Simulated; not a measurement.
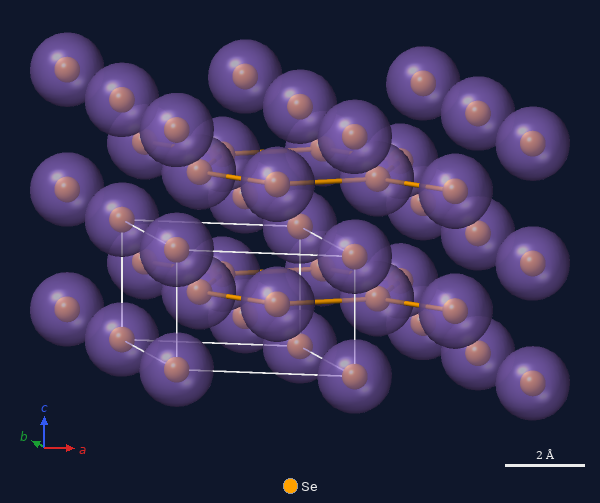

Se. Isosurface of the valence charge density (pseudo) at 0.6 e/Å³ (purple), seen slightly off an axis. Sticks mark near contacts.

Space group P6/mmm; set up as Se, omega (AlB2-type); a generated structure, not necessarily the stable one; a base cell at its own volume.

Level of theory: DFT, LDA (PW92), plane waves (420 eV) with PAW, scalar-relativistic.

The density is the valence pseudo-density of a PAW calculation; it isn't the true density close to the nuclei.

> What does this surface tell about the bonding?

At this value the density breaks into separate islands; it holds about 75 % of the electrons treated as valence. It bridges none of the near contacts. It is pinched off along the shortest Se–Se (2.69 Å) contacts. On the grid the lowest density along these lines, outside the cores, is 0.37 e/Å³ (Se–Se, 2.69 Å).

> Does the calculation make it a metal, or give it a gap?

It is gapless in this calculation (a metal or semimetal).

The run behind this (3 atoms in its input) needed 4.5 s (wall time) on 2 threads of AMD EPYC 7R43 (Zen 3). The command was `dft run input.yaml --threads 2 --pin off --max-ram 5120MiB --backend cpu --events-out ev --progress --plain --runs-dir out`. The host was shared with other jobs. The program was a development build.
